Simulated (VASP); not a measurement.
```
Li H
1.0
     3.07825    0.00000    0.00000
    -1.53912    2.66584    0.00000
     0.00000    0.00000   25.32719
Li H
1 1
Cartesian
  0.0000 1.7772 7.4999
  0.0000 0.0000 7.5001
```

Level of theory: Kohn-Sham DFT of a periodic cell, PBE, VASP PAW PBE potentials, recommended in VASP 6.6.1.

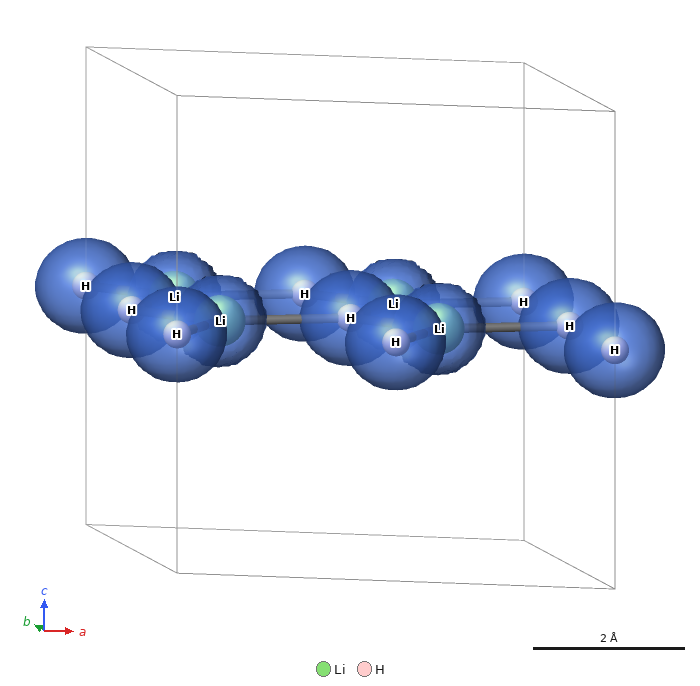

LiH. Isosurface of the valence charge density (pseudo) at 0.3 e/Å³ (blue), seen slightly off an axis. Sticks mark near contacts.

What does this surface tell about the bonding?

At this value the density breaks into separate islands; it holds about 65 % of the electrons treated as valence. It bridges none of the near contacts. It is pinched off along the shortest Li–H (1.78 Å) contacts. On the grid the lowest density along these lines, outside the cores, is 0.17 e/Å³ (Li–H, 1.78 Å).

Does the calculation make it a metal, or give it a gap?

It is gapped, with a Kohn–Sham gap of 3.5 eV on the k-point mesh, an upper bound to the gap of this method.

Run time: the PBE single point behind this (2 atoms in its input) took 26 s on one MPI rank of Intel Xeon 6975P-C (Granite Rapids). Launch command: `mpirun -np 1 vasp_std > vasp.out`. The host was shared with other jobs, which can slow a run.
